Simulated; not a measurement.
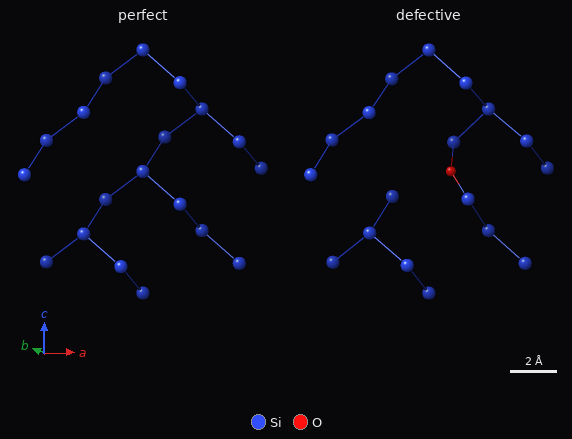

Left: perfect Si. Right: the same region with one point defect, after relaxing the atoms in a supercell of 64 sites. The picture is a ball-and-stick view of the atoms within 6.0 Å of one point, in a slice 3.4 Å thick across the line of sight, seen slightly off an axis.

Level of theory: DFT, PBEsol, PAW, plane waves. Set-up: plane-wave cutoff 420 eV; k-point mesh 1 × 1 × 1; mesh shifted by (0.25, 0.25, 0.25); collinear spin. Fermi-Dirac smearing of 0.01 eV. A uniform background neutralises the charged cell. The axes drawn are those of the host's conventional cell.

### What kind of defect was made?

A silicon atom is replaced by oxygen.

The charge state of the cell is −1.

### What does the relaxation do around it?

In the host the Si atom has 4 Si at 2.35 Å; the O atom ends with 2 Si at 1.69 to 1.70 Å. Of the host's atoms, a silicon atom moves furthest from its site, by 0.32 Å. The O atom itself moves about 1.01 Å from where it was put, the exact value depending on how a shift of the host is counted. The cell's net moment is 1.00 μB.

Limits of the set-up: the cell is charged, on a uniform background, and energies carry no finite-size correction.

Cost: the PBEsol relaxation behind this (64 atoms in its input) took 19 s of wall time on one NVIDIA GB300 GPU, with 8 threads of Arm Neoverse V2. Command: `dft run in.yaml --threads 8 --pin off --max-ram 118750MiB --runs-dir r --events-out ev --progress --plain --backend cuda --devices 0,`. The machine was shared with other jobs. The program was a development build.
